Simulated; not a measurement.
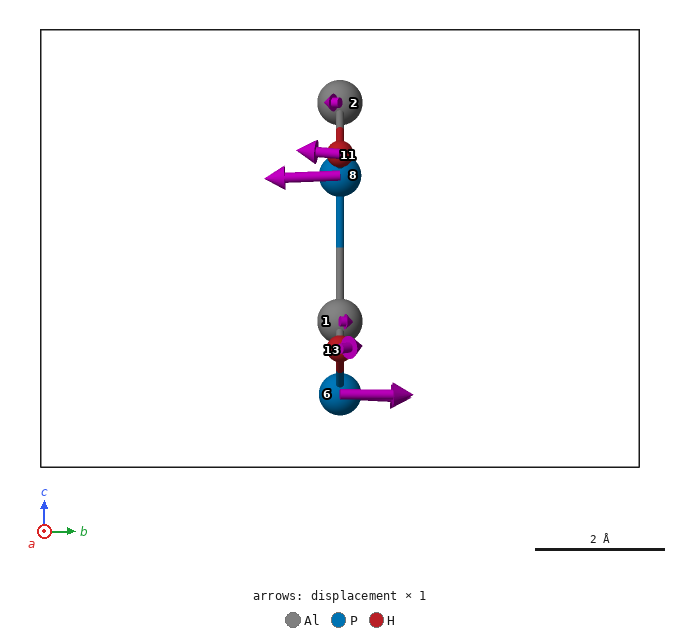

A relaxation of a wire of composition Al5P5H4. The starting structure is drawn; purple arrows show the displacements (the part carried along by the change of the cell is left out), at their true length.

Style: ball-and-stick. Shown: the cell of the calculation, with the vacuum cut short, along the a axis.

Case: armchair ribbon, 5 formula units a period, edges capped with H.

Theory: DFT PBE, scalar-relativistic, plane waves, PAW.

Input
```yaml
crystal:
  lattice:
    - [19.7, 0.0, 0.0]
    - [0.0, 9.3, 0.0]
    - [0.0, 0.0, 6.8234450588]
  atoms:
    - { symbol: Al, position: [0.5999877625, 0.4998658475, 0.3333333333] }
    - { symbol: Al, position: [0.6999755249, 0.4998658475, 0.8333333333] }
    - { symbol: Al, position: [0.4000122375, 0.4998658475, 0.3333333333] }
    - { symbol: Al, position: [0.5, 0.4998658475, 0.8333333333] }
    - { symbol: Al, position: [0.3000244751, 0.4998658475, 0.8333333333] }
    - { symbol: P, position: [0.6999755249, 0.5001341525, 0.1666666667] }
    - { symbol: P, position: [0.5, 0.5001341525, 0.1666666667] }
    - { symbol: P, position: [0.5999877625, 0.5001341525, 0.6666666667] }
    - { symbol: P, position: [0.3000244751, 0.5001341525, 0.1666666667] }
    - { symbol: P, position: [0.4000122375, 0.5001341525, 0.6666666667] }
    - { symbol: H, position: [0.7703125713, 0.5000545884, 0.7160905752] }
    - { symbol: H, position: [0.2296874287, 0.5000545884, 0.7160905752] }
    - { symbol: H, position: [0.7623996535, 0.499966645, 0.2707196145] }
    - { symbol: H, position: [0.2376003465, 0.499966645, 0.2707196145] }
basis:
  ecutwfc: 420
kpoints:
  mp_grid: { grid: [1, 1, 5] }
hamiltonian:
  xc: pbe
scf:
  occupations: { method: gaussian, width: 0.05 }
output:
  forces: true
  stress: true
  eigenvalues: true
  populations: true
  write_density: true
  write_potential: true
  elf: true
  volumetric_format: npy
relax:
  adjacent_minimum: "off"
  f_tol: 0.02
  max_steps: 45
  cell: { fix: [a, b, alpha, beta, gamma], stress_tol: 0.03 }
```

Run as
```bash
dft run input.yaml --threads 4 --pin off --max-ram 11264MiB --backend cpu --events-out ev --progress --plain --runs-dir out
```

Question: Which element moves most?

Answer: Phosphorus: up to 1.19 Å, against 0.70 Å for hydrogen.

Question: What happened in the run?

Answer: The largest moves relative to the centre of the atoms, 1.19 Å, are those of P8 and P10. Largest moves by element: P 1.19 Å, H 0.70 Å, Al 0.29 Å. Along the periodic axis the drawn cell goes c 6.823 → 5.597 Å (−18.0 %). Near-neighbour distances that change, for instance: Al1–P6 2.274 → 2.321 Å, Al1–P8 2.274 → 2.300 Å, P6–H13 1.420 → 1.436 Å, Al2–H11 1.600 → 1.593 Å. Among the angles between lasting bonds that change: Al2–P6–H13 120.0° → 91.4°, Al1–P6–Al2 120.0° → 94.0°, Al1–P8–Al4 120.0° → 95.2°. After 29 accepted moves (32 points after the start) the energy has fallen by 0.917 eV per cell of the calculation. Largest force component: 0.39 eV/Å at the start, 0.016 eV/Å at the end. The line search rejected the trial steps at points 12, 21 of the run, counted from 0. The SCF was repeated once at an unchanged geometry on a basis and grid sized afresh for the cell, which shifted the energy by 6.2 meV per cell of the calculation at most. The run took 2.5 min on 4 threads of Arm Neoverse V2 (shared host), peak memory 1.2 GiB.
